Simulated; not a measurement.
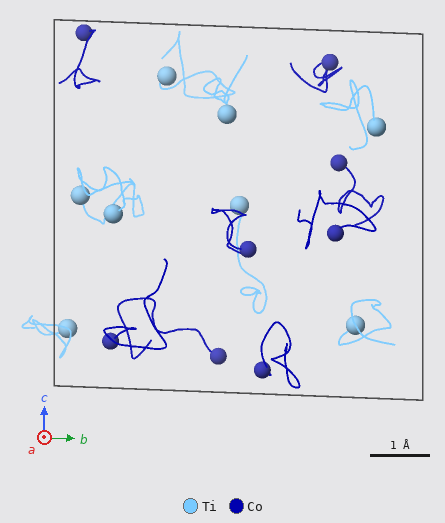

Molecular dynamics of an amorphous cell of composition TiCo (16 atoms in the cell), 429 fs long. Lines trace each atom's path, in the colour of its element; spheres stand at the starting positions. Seen along the a axis in the simulation cell.

Method: DFT PBE, scalar-relativistic, plane waves, PAW. Set-up: plane-wave cutoff 420 eV; k-point mesh 1 × 1 × 1; Fermi-Dirac smearing 0.24 eV; volume 1.16 times that of the reference cell; set temperature 2780 K; time step 3 fs.

Input file:
```yaml
crystal:
  lattice:
    - [6.211936, -0.023787, 0.057159]
    - [-0.023787, 6.330915, -0.123412]
    - [0.057159, -0.123412, 6.282785]
  atoms:
    - { symbol: Ti, position: [0.154935556, 0.3060334562, 0.8582551815] }
    - { symbol: Ti, position: [0.0605905254, 0.5029121284, 0.5125139334] }
    - { symbol: Ti, position: [0.0966473162, 0.0368791304, 0.1580750825] }
    - { symbol: Ti, position: [0.3252615874, 0.0713575404, 0.5232402657] }
    - { symbol: Ti, position: [0.5756560438, 0.4693093102, 0.7600869479] }
    - { symbol: Ti, position: [0.5354656236, 0.8177498984, 0.197531937] }
    - { symbol: Ti, position: [0.8892255447, 0.8746981861, 0.7412528858] }
    - { symbol: Ti, position: [0.76485298, 0.1606304136, 0.4762145984] }
    - { symbol: Co, position: [0.4824592293, 0.7725133437, 0.6394338689] }
    - { symbol: Co, position: [0.818108798, 0.5650058641, 0.0654415286] }
    - { symbol: Co, position: [0.9033733801, 0.7633482513, 0.4468269516] }
    - { symbol: Co, position: [0.3068742543, 0.4454945902, 0.0983296148] }
    - { symbol: Co, position: [0.3784770159, 0.0813538579, 0.967614857] }
    - { symbol: Co, position: [0.6880389811, 0.1532660301, 0.1279763138] }
    - { symbol: Co, position: [0.2162832377, 0.7484749766, 0.9132862198] }
    - { symbol: Co, position: [0.6337202546, 0.5263187927, 0.3936649931] }
  symmetry: { detect: false }
basis:
  ecutwfc: 420
  xc_grid: 1
kpoints:
  mp_grid: { grid: [1, 1, 1], shift: [0.25, 0.25, 0.25] }
hamiltonian:
  xc: pbe
scf:
  occupations: { method: fermi_dirac, width: 0.2396 }
  lower_state_search: "off"
  convergence: { dr2_threshold: 1.0e-05 }
output:
  forces: true
  stress: true
md:
  timestep: 3.0
  n_steps: 143
  ensemble: nvt_langevin
  friction: 0.005
  temperature: 2780.0
  initial_velocities: maxwell_boltzmann
  seed: 35061
```

Launched with:
```bash
dft run input.yaml --threads 2 --pin off --max-ram 5120MiB --backend cpu --events-out ev --progress --plain --runs-dir out
```

> How do the atoms move?

Root-mean-square distances from the starting positions over the second half, with the common drift of all atoms taken out: Ti 1.21 Å, Co 1.17 Å. Against the typical shortest distance between atoms in the first frame, about 2.2 Å these are large excursions, but over 429 fs one can't yet tell strong vibration from the start of diffusion. 2 of the 16 free atoms end more than three quarters of that spacing from the start.

Limits of the set-up: the k-point mesh may be coarse for a cell with partly filled bands; the periodic images lie only 6.2 Å apart, so the values are limited by the cell's size.

Timing: the PBE dynamics run behind this (16 atoms in its input) took 10 min (wall time) on 2 threads of Arm Neoverse N1, with a peak memory of 0.6 GiB. The host was shared, so the time is rough. The program was a development build.
